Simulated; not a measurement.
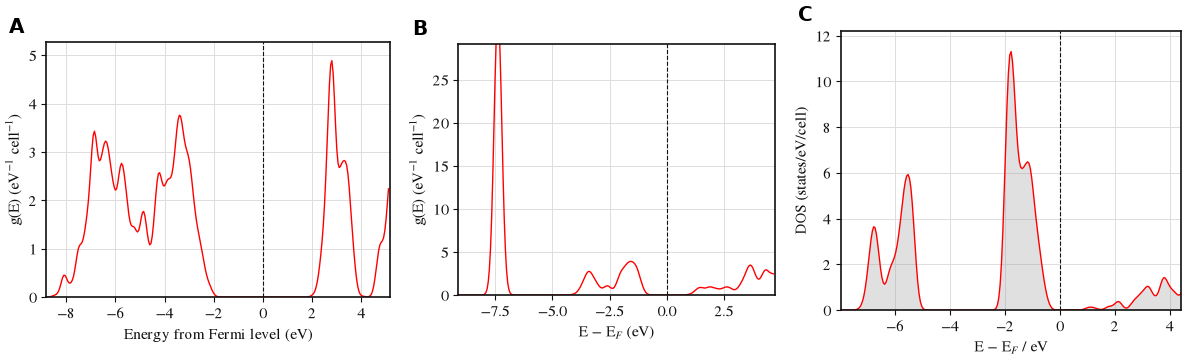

Three computed total densities of states (energies from the Fermi level, put mid-gap where there is a gap; curves built from the levels of the k mesh are broadened by Gaussians of 0.3 to 0.4 eV).

**Match each plot to its system.**
1. HfO2, space group R-3m, 3 atoms in the cell, fluorite type, shear (111) strain +4.5%; r2SCAN, the program
2. LuAs, space group F-43m, 2 atoms in the cell, zincblende type, hydrostatic strain −3.6%; HSE06, the program
3. CuCl, space group R3m (No. 160), 2 atoms in the cell, zincblende type, shear (111) strain +5.8%; r2SCAN, the program

A is 1 (HfO2: gap 4.2 eV, 3 atoms in the cell); B is 2 (LuAs: gap 2.2 eV, 2 atoms in the cell); C is 3 (CuCl: gap 0.8 eV, 2 atoms in the cell).

Wall times: r2SCAN single point (2 runs, 2 to 3 atoms), 2.5 to 3 s each; HSE06 single point (2 atoms), 56 s. They ran on 4 threads (processor not recorded). Each time covers all that its run computed. The program was a development build.
